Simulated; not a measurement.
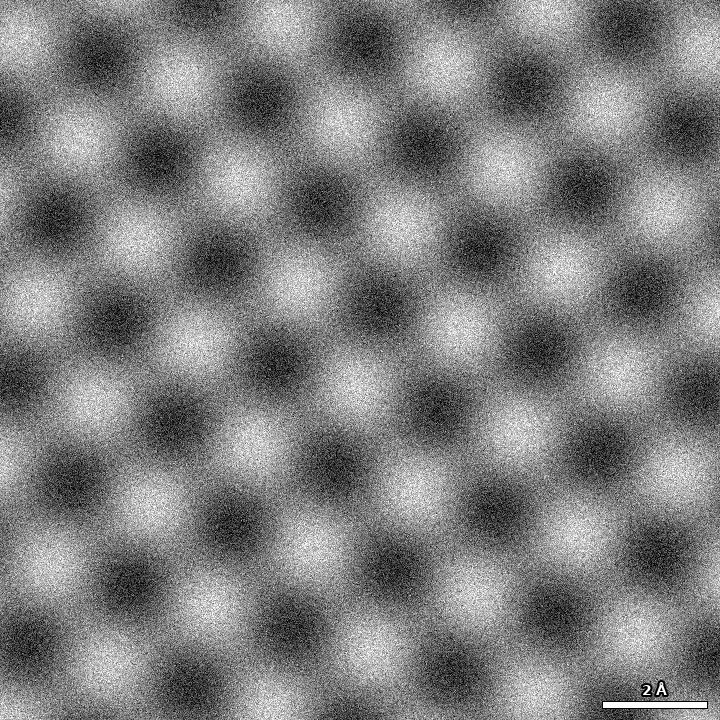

Phase-contrast TEM-like image of Ti (Im-3m, No. 229). Simulated in the weak-phase-object approximation with neutral-atom potentials: 300 kV, Cs = 1.20 mm, defocus −583 Å (negative is underfocus), defocus spread 40 Å, aperture 0.49 1/Å. Shot noise was added. Structure used: the geometry given to an electronic-structure calculation, possibly off equilibrium; the starting structure was generated, so it need not be a known form of this composition.

Space group Im-3m (No. 229). a = 3.256 Å, b = 3.256 Å, c = 3.256 Å, α = 90.00°, β = 90.00°, γ = 90.00°
```json
{"atom": "Ti", "site": "2a", "symmetry": "m-3m", "x": "0.0000", "y": "0.0000", "z": "0.0000"}
```

Question: Which beam direction gives this image, [110], [221], [001] or [111]? (Directions equivalent by symmetry count as one.)

Answer: [001]. The projected cells are 1.63 × 2.30 Å, 90° for [110]; 0.77 × 2.30 Å, 90° for [221]; 2.30 × 2.30 Å, 90° for [001]; 2.66 × 2.66 Å, 120° for [111], and the image repeats as the [001] one does.

Time and hardware: the PBE single point with spin-orbit coupling behind this took 15 s on 4 threads (processor not recorded). The program was a development build.
